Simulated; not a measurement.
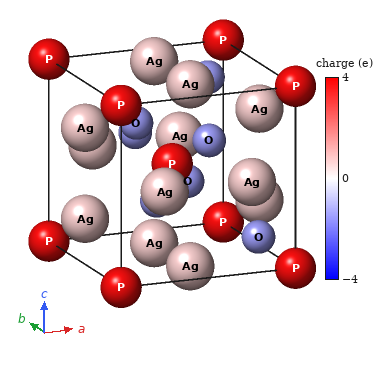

The image is a spheres-only drawing of a crystal, viewed slightly off an axis. The simulation cell is outlined; an atom on or near a face, edge or corner is repeated at each equivalent position. The atoms of this Ag$_{3}$PO$_{4}$ cell are coloured by their Bader charge.

Setup: DFT, PAW plane waves, r2SCAN; plane waves to 500 eV, Brillouin-zone sampling on a 4×4×4 mesh, Gaussian smearing of 0.019 eV, no spin polarisation.

Question: Which way does the charge move?

Answer: Most positive: P; most negative: O. Charges: about Ag +0.7 e; P +3.7 e; O -1.4 e.

The picture shows a generated cell, made by putting these elements into a known structure type (the compound may or may not exist in this form); the geometry isn't optimised. It went into a calculation with the program.

At this level of theory the cell isn't at rest (stretched, at -8 GPa and force components up to 0.9 eV/Å), so its distances can differ from those at equilibrium, the more so the softer the solid.

Run time: the run behind this (16 atoms in its input) needed 4.6 min of wall time on one thread (processor not recorded). Command: `dft run input.yaml --threads 1 --pin off --max-ram 2560MiB --backend cpu --events-out ev --progress --plain --runs-dir out`. The program was a development build.
